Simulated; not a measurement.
**A series of single points on Sc**

System: Sc (Fddd, 2 atoms in the cell).
Method: DFT, LDA (PW92), plane waves (420 eV) with PAW, scalar-relativistic, no spin polarisation.

The 5 runs differ only in the geometry, by an even scaling of the cell at fixed fractional positions.

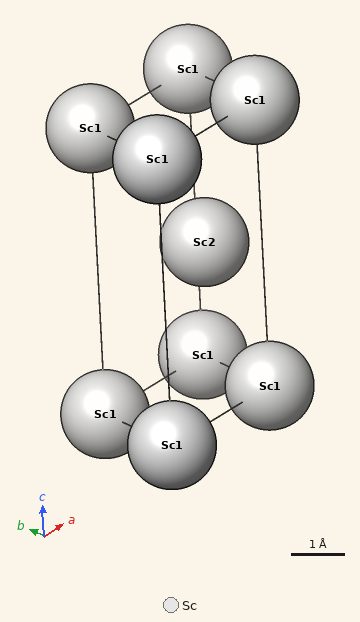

Figure 1. The structure of run 3 (spheres-only view of the reduced cell, seen slightly off an axis; atoms are numbered from 1 in the order of the input).

**Input of run 3**
```yaml
crystal:
  lattice:
    - [-3.7106630659, 3.7106779635, 1.542661708]
    - [3.7106779635, -3.7106630659, 1.542661708]
    - [2.0397283435, 2.0397283435, -1.542634423]
  atoms:
    - { symbol: Sc, position: [5.6904e-06, 0.9999943096, 1.0] }
    - { symbol: Sc, position: [0.7499943096, 0.2500056904, 0.5] }
hamiltonian:
  xc: lda
  pseudopotentials:
    kind: paw
    paw:
      Sc: "pseudopotentials/Sc.paw"
basis:
  ecutwfc: 420
  fft_grid_basis: typed
kpoints:
  mp_grid: { grid: [14, 14, 12], shift: [0, 0, 0] }
magnetization:
  spin_polarized: false
scf:
  occupations: { method: fermi_dirac, width: 0.1 }
  lower_state_search: "off"
output:
  stress: true
```

Lattice vectors (Å) and fractional positions of run 3:
```
  -3.710663    3.710678    1.542662
   3.710678   -3.710663    1.542662
   2.039728    2.039728   -1.542634
Sc  0.000006  0.999994  1.000000
Sc  0.749994  0.250006  0.500000
```

Run 2 differs from it as follows:
```diff
-    - [-3.7106630659, 3.7106779635, 1.542661708]
-    - [3.7106779635, -3.7106630659, 1.542661708]
-    - [2.0397283435, 2.0397283435, -1.542634423]
+    - [-3.6129683137, 3.6129828191, 1.502046338]
+    - [3.6129828191, -3.6129683137, 1.502046338]
+    - [1.9860261476, 1.9860261476, -1.5020197714]
```

**Results, with one run withheld**

```csv
run,volume per atom (Å³),"free energy per atom, from the lowest run given (meV)",pressure (GPa)
1,19.760,62.11,8.82
2,21.556,?,?
3,23.352,0.00,−2.08
4,24.250,16.77,−3.85
5,25.148,42.69,−5.35
```

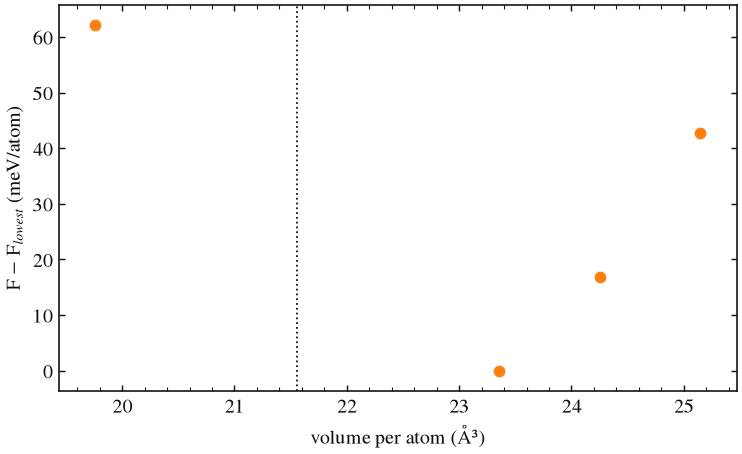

Figure 2. Free energy per atom of the runs given; the dotted line marks run 2.

What should run 2 give?

A quadratic polynomial in V^(−2/3) (the Birch–Murnaghan form), fitted to the 4 runs given, misses them by at most 0.19 meV per atom. With x = V^(−2/3) − 0.12377 Å⁻², it reads F = −4.3653 − 2327.2 x + 5.6887e+05 x² (meV per atom). At run 2 it gives −0.58 meV per atom, and the run itself gives 0.78. The slope of the fit gives a pressure −dF/dV of 2.40 GPa there, and the run prints 2.47 GPa. The two needn't agree exactly: the fit is approximate, and the printed stress carries an error of its own. The fit has its minimum at 22.408 Å³ per atom, where V d²F/dV² gives 57.2 GPa. Cell shape and fractional positions are held, so this is the stiffness under even scaling; the relaxed bulk modulus wasn't computed.

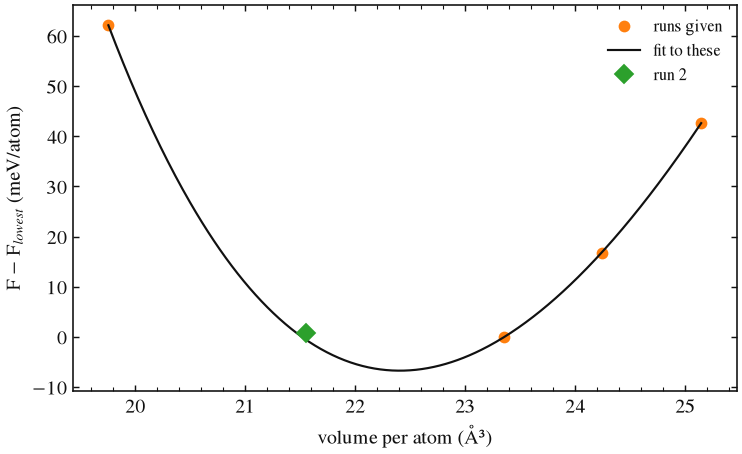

Figure 3. The fit and the withheld run.

**Output, shortened to warnings, some set-up lines, iterations and results (run 2)**
```
Warning: 4 symmetry operations that the atoms keep within the bar at which the run's group was sought (crystal.symmetry.tolerance 1.0e-5, or twice it) were not taken beside the 4 unitary ones that the detection took (of a slab, those that keep its plane). If the more symmetric cell is meant, write the vectors of crystal.lattice to more decimals, or, with the positions in fractional coordinates, …
Warning: [file] the record states the generating functional pbe (its physics header spells it `PBE`), which answers neither for hamiltonian.xc's functional nor for the lda family's — results may be inconsistent (PPs are generated against a specific XC)
Basis set: ecut = 420 eV, 825 PW (Γ)
Symmetry: 4 space group operations
k-points: 639 of 2352
Initial density: superposition of atomic densities (neutral atoms: chi_scale 0, normalization atom), corrected by the library's trained network
[...]
SCF iter   1: F=—  HF=-4177.860986 eV  |F-HF|=—  |Δ(HF+E_count)|=         —  Δρ=4.98e-3  dr2=5.73e-3  ethr=1.77e-3  ⟨swp⟩=3.1  Hψ=41012  notcnv=0
SCF iter   2: F=—  HF=-4177.860601 eV  |F-HF|=—  |Δ(HF+E_count)|=   3.85e-4  Δρ=3.00e-3  dr2=2.53e-3  ethr=2.61e-5  ⟨swp⟩=1.0  Hψ=14697  notcnv=0
SCF iter   3: F=—  HF=-4177.860689 eV  |F-HF|=—  |Δ(HF+E_count)|=   8.79e-5  Δρ=5.36e-4  dr2=8.64e-5  ethr=1.15e-5  ⟨swp⟩=1.9  Hψ=11131  notcnv=0
SCF iter   4: F=—  HF=-4177.860655 eV  |F-HF|=—  |Δ(HF+E_count)|=   3.39e-5  Δρ=7.26e-5  dr2=7.13e-7  ethr=3.93e-7  ⟨swp⟩=2.0  Hψ=16378  notcnv=0
SCF iter   5: F=—  HF=-4177.860655 eV  |F-HF|=—  |Δ(HF+E_count)|=   7.61e-8  Δρ=1.08e-5  dr2=1.17e-7  ethr=3.24e-9  ⟨swp⟩=2.2  Hψ=16768  notcnv=0
SCF iter   6: F=—  HF=-4177.860655 eV  |F-HF|=—  |Δ(HF+E_count)|=   5.62e-9  Δρ=7.11e-6  dr2=1.14e-7  ethr=4.55e-10  ⟨swp⟩=3.9  Hψ=28443  notcnv=0
SCF iter   7: F=-4177.860655 eV  HF=-4177.860655 eV  |F-HF|=8.73e-9  |Δ(HF+E_count)|=   2.19e-8  Δρ=2.34e-6  dr2=1.02e-8  ethr=4.55e-10  ⟨swp⟩=2.0  Hψ=29781  notcnv=0
SCF 1 converged in 7 iterations: F = -4177.860655 eV  dr2 = 1.02e-8
SCF converged after 7 iterations
Free energy (F): -4177.860655 eV
Harris-Foulkes:  -4177.860655 eV  (|F-HF|=8.73e-9)
Internal energy: -4177.742344 eV  (E = F + TS)
E sigma→0 (E₀):  -4177.801499 eV
Entropy (-TS):   -0.118310 eV (-59.155 meV/atom)
Fermi energy:    10.668744 eV
--- Per-component energies (eV) ---
  E_band       = -298.212619
  E_kinetic    = 524.798074
  E_local      = -1584.757604  (includes V_loc(G=0)·N_el)
  E_nonlocal   = 175.890906
  E_hartree    = 539.838175
  E_xc         = -207.020522
  E_vxc        = -258.133637  (∫ρ·V_xc dr)
  E_paw        = -1820.907863  (= ΣΔE_a)
  E_vpaw       = -235.686302  (= ΣTr[D̂ρ^β])
  E_aug_tail   = 0.000021  (compensation charges beyond the density's cutoff)
  E_ewald      = -1806.193376
  E_core_change = 0.609846  (= ΣΔE_core)
  E_smearing   = -0.118310  (= −TS)
  E_closure    = 0.000000  (closes the sum)
  Σ components = -4177.860655   (vs F -4177.860655, Δ=0.00e0)
--- Stress (GPa, compression-positive) ---
        2.477818       0.120181       0.001253
        0.120181       2.477818       0.001253
        0.001253       0.001253       2.459429
  P = ⅓ Tr σ = 2.4717 GPa (24.717 kbar)
```

The program warns: near-symmetries of the structure were not used; the PAW datasets were made with another functional.

Run times: 5 timed runs behind this (inputs of 2 atoms) needed 11 to 13 s of wall time each (median 11 s), on 2 threads (processor not recorded). The program was a development build.
